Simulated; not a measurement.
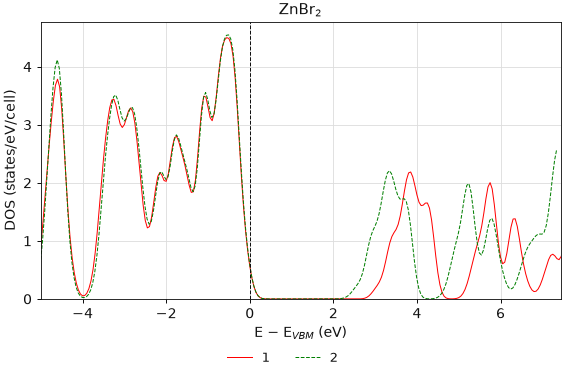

Total densities of states of ZnBr$_{2}$, space group R3m, 3 atoms in the cell, 3R (MoS2) bulk type, hydrostatic strain −1.5%, by two methods on the same cell. The curves are built from the levels of the k mesh with Gaussians 0.3 eV wide, which also blur the band edges. Each is counted from its own valence-band top.

Which curve is which? The methods: r2SCAN, PBE.

Answer. 1 is r2SCAN; 2 is PBE. r2SCAN gives a gap of 2.96 eV and PBE gives a gap of 2.36 eV.

Settings. r2SCAN: DFT, r2SCAN, plane waves, PAW, no spin polarisation, 8×8×8 k mesh, 500 eV cutoff. PBE: DFT, PBE, plane waves, PAW, no spin polarisation, 8×8×8 k mesh, 420 eV cutoff, Fermi-Dirac smearing of 0.02 eV.

Wall time of the runs with 3 atoms in the input: PBE single point, 4.4 s; r2SCAN single point, 9.3 s. They ran on 2 threads (processor not recorded). Each time covers all that its run computed. The program was a development build.
